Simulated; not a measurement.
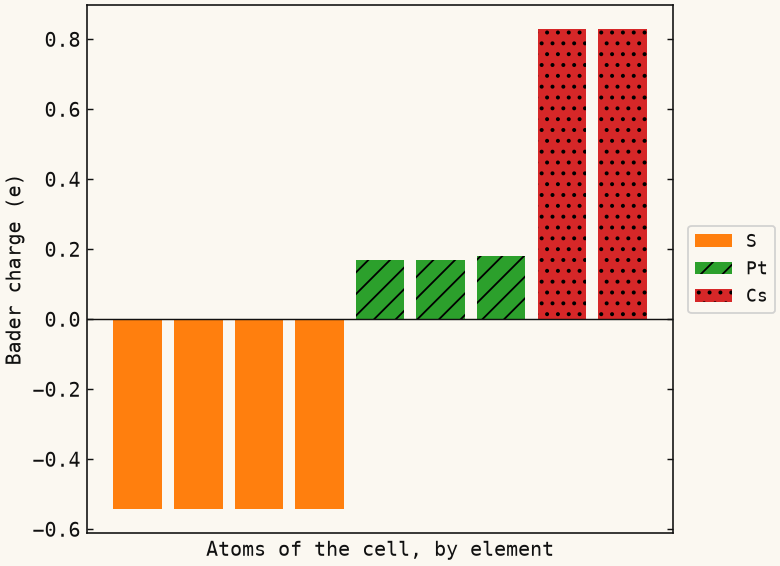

Bader charges of the atoms (positive: electrons lost).

Calculation on Cs2Pt3S4, space group C2/m (No. 12), 9 atoms in the cell, a structure borrowed from another compound; a = 6.25 Å, b = 7.79 Å, c = 6.25 Å, α = 78.00°, β = 118.82°, γ = 78.00°.

DFT with r2SCAN, PAW plane waves, no spin polarisation, 5×4×5 k mesh, 500 eV cutoff.

**Which way does charge flow, and how much?**

The Bader charges are Cs +0.83 e, Pt +0.17 e and S −0.54 e. Summed over the cell, Cs gives up most (1.7 e) and S takes most (2.2 e).

The structure was built from a prototype or by substitution, so it need not be a known phase. The atoms aren't at rest in this cell (largest force 0.5 eV/Å), so the relaxed material can differ. Spin-orbit coupling is left out, which matters for Pt.

Cost: the run behind this (9 atoms in its input) took 1.8 min of wall time on one thread (processor not recorded). The program was a development build.
